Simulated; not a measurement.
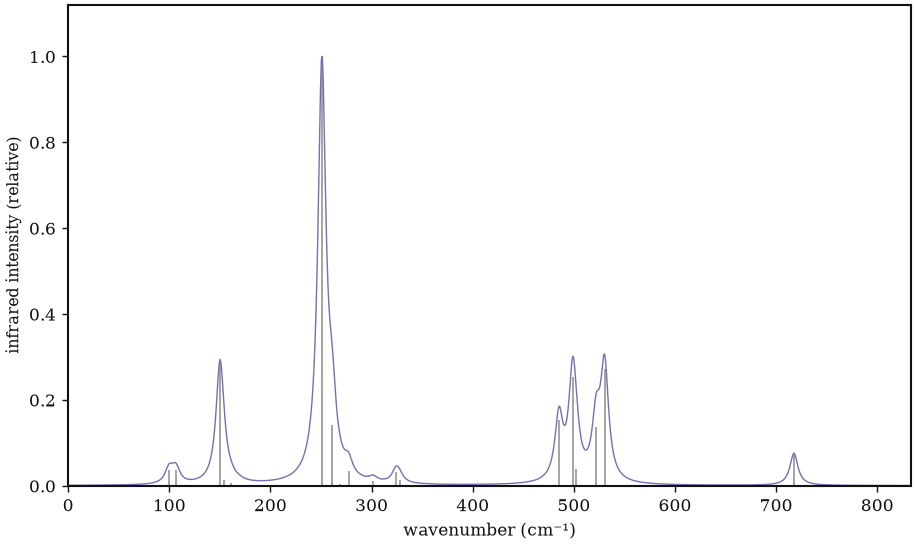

Infrared spectrum of the zone-centre phonons for BaSrTi₂O₆, space group Pmm2 (No. 25) (cell built by us, not taken from a database). Lines are broadened by Lorentzians of 9.5 cm⁻¹ full width; the spectrum is scaled to its strongest line. These are zero-field (TO) frequencies; inactive modes don't show. Modes with imaginary frequency are left out of the spectrum.

Two modes are imaginary, the softest at 79.1i cm⁻¹, so the structure is dynamically unstable. The strongest infrared line is at 250.9 cm⁻¹, followed by 150.1 (29 % of it), 530.4 (27 % of it) and 498.9 (25 % of it).

How it was computed, with an electronic-structure code: perturbation theory at the zone centre of a relaxed insulator, optical modes (intensities summed over a level), dielectric tensors and Born charges, a negative frequency is imaginary, spin-unpolarised plane waves. Level: PBEsol.

```tsv
setting	value
periodic directions	3
potentials	PAW
wave cutoff	420 eV
k mesh	6×4×6
```

The given structure:
```
CELL_PARAMETERS angstrom
3.92324 0.00000 0.00000
0.00000 7.84242 0.00000
0.00000 0.00000 3.96962
ATOMIC_POSITIONS crystal
Ba 0.50000 0.00000 0.42077
Ti 0.00000 0.74547 0.90883
O 0.50000 0.74284 0.93700
O 0.00000 0.00000 0.93355
O 0.00000 0.74186 0.44019
Sr 0.50000 0.50000 0.41145
Ti 0.00000 0.25453 0.90883
O 0.50000 0.25716 0.93700
O 0.00000 0.50000 0.94222
O 0.00000 0.25814 0.44019
```

Caveats: empty bands loosely converged; reference bands not vouched for.

Cost: the PBEsol phonon run behind this took 80 s on one NVIDIA H100 GPU, with 2 threads of AMD EPYC 7R13 (Zen 3). The host was shared, and the program was a development build.
